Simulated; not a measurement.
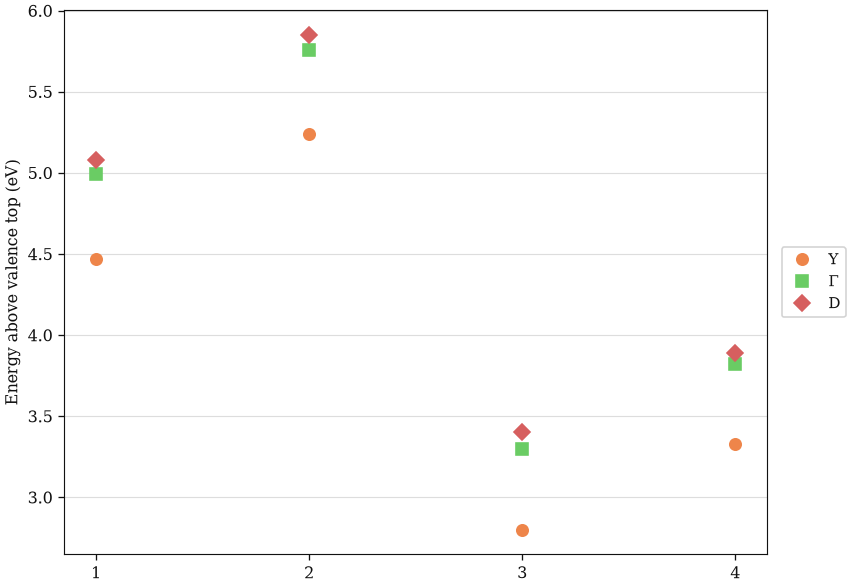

Lowest conduction level at each named k point, counted from the valence-band top at Y, by several methods on one cell of HfSiO$_{4}$, space group P2_1 (No. 4), 12 atoms in the cell, relaxed with r2SCAN; a = 5.03 Å, b = 4.77 Å, c = 4.99 Å, α = 90.00°, β = 97.73°, γ = 90.00°. All runs are without spin-orbit coupling and carry no moments. In reduced coordinates of the cell that was run, Y is (−0.5, 0, 0) and D is (−0.5, −0.5, 0). The cell is at 7 GPa in PBE.

Question: Which column is which method? They are PBE0, PBE, HSE06 and r2SCAN.

Answer: 1 is HSE06; 2 is PBE0; 3 is PBE; 4 is r2SCAN.

| method | program | Y (eV) | Γ (eV) | D (eV) |
| --- | --- | --- | --- | --- |
| PBE | unnamed code | 2.80 | 3.30 | 3.40 |
| r2SCAN | unnamed code | 3.33 | 3.82 | 3.89 |
| HSE06 | unnamed code | 4.47 | 4.99 | 5.08 |
| PBE0 | unnamed code | 5.24 | 5.76 | 5.85 |

Question: Does HSE06 shift these levels rigidly from PBE?

Answer: The shifts are +1.67 eV at Y, +1.69 eV at Γ and +1.68 eV at D, and at points that aren't plotted +1.72 eV (X), +1.69 eV (Z), +1.73 eV (A), +1.67 eV (C) and +1.70 eV (E): over the named points that both runs hold, a spread of 0.06 eV on a mean of 1.69 eV, so one shift describes them well.

Settings. PBE: built-in PAW set, 6×6×6 k mesh, 420 eV cutoff, Fermi-Dirac smearing of 0.02 eV. r2SCAN: built-in PAW set, 6×6×6 k mesh, 500 eV cutoff, fixed occupations. HSE06: built-in PAW set, 4×4×4 k mesh, 420 eV cutoff, fixed occupations. PBE0: built-in PAW set, 4×4×4 k mesh, 420 eV cutoff, fixed occupations.

Spin-orbit coupling is left out, which matters for Hf. The cell was built by a generator and needn't be a form met in nature. r2SCAN, HSE06 and PBE0: the PAW data sets were made with another functional. LDA, GGA and most meta-GGA functionals understate gaps. In reduced coordinates of the cell that was run, X is (0, 0, 0.5), Z is (0, −0.5, 0), A is (0, −0.5, 0.5), C is (−0.5, 0, 0.5) and E is (−0.5, −0.5, 0.5).

Wall time of the runs with 12 atoms in the input: PBE band structure, 18 s; r2SCAN single point, 25 s; HSE06 single point, 1.7 min; PBE0 single point, 1.9 min. They ran on one NVIDIA H100 GPU, with 2 threads of AMD EPYC 7R13 (Zen 3). The times give a sense of scale, and aren't a controlled comparison. The hosts were shared with other jobs. The program was a development build.
